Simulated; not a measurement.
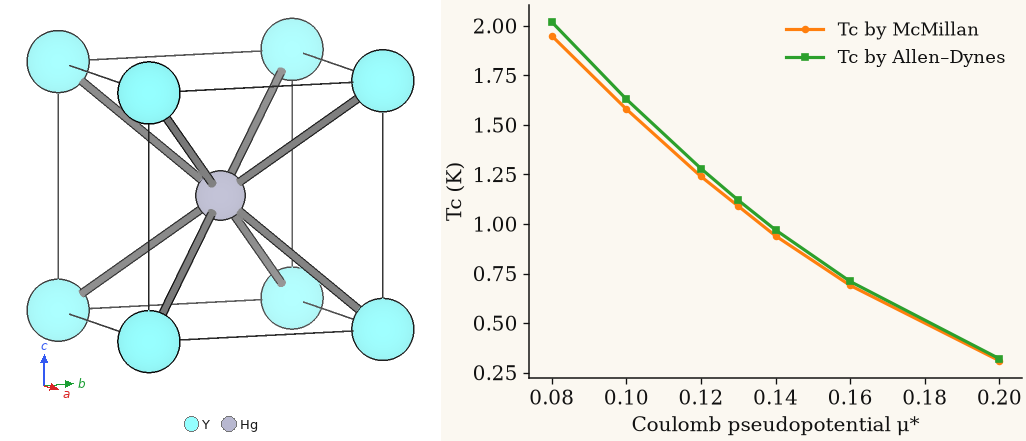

Plotted: Tc by McMillan and Tc by Allen–Dynes against Coulomb pseudopotential μ* for YHg, space group Pm-3m (No. 221) (cell built by us, not taken from a database). The cell is drawn beside the plot.

Structure:
```xyz
2
Lattice="3.6659 0.0000 0.0000 0.0000 3.6659 0.0000 0.0000 0.0000 3.6659" Properties=species:S:1:pos:R:3 pbc="T T T"
Y     0.0000    0.0000    0.0000
Hg    1.8329    1.8329    1.8329
```

Calculation: plane-wave density functional theory, PAW datasets, Methfessel-Paxton smearing 0.2 eV: electron-phonon coupling from a displaced supercell and closed forms of the transition temperature against the Coulomb pseudopotential; spin fluctuations left out. Level: PBEsol, no spin polarisation.

```json
{"setting": "PAW set", "value": "soft_2"}
{"setting": "wave cutoff", "value": "420 eV"}
{"setting": "k mesh", "value": "10×10×10"}
{"setting": "supercell", "value": "(2, 2, 2)"}
{"setting": "fine mesh", "value": "20×20×20"}
```

> Read off the course of the Tc by McMillan.

It falls from 1.95 K at Coulomb pseudopotential μ* 0.08 to 0.31 K at 0.20.

> What does the Tc by Allen–Dynes do across the range?

It falls from 2.02 K at Coulomb pseudopotential μ* 0.08 to 0.32 K at 0.20.

> What does the calculation give for the electron-phonon coupling λ?

0.581.

> What does the calculation give for the logarithmic mean phonon energy?

6.57 meV.

Note: no spin-orbit coupling, which matters for these elements; not converged in the fine mesh; small supercell, couplings not converged in it.

Cost: the PBEsol phonon run behind this took 25 s on 8 threads of Intel Xeon 6975P-C (Granite Rapids), with a peak memory of 2.9 GiB. The command was `dft run input.yaml --threads 8 --pin off --max-ram 15360MiB --backend cpu --events-out ev --progress --plain --runs-dir out`. The host was shared, so the time is rough. The program was a development build.
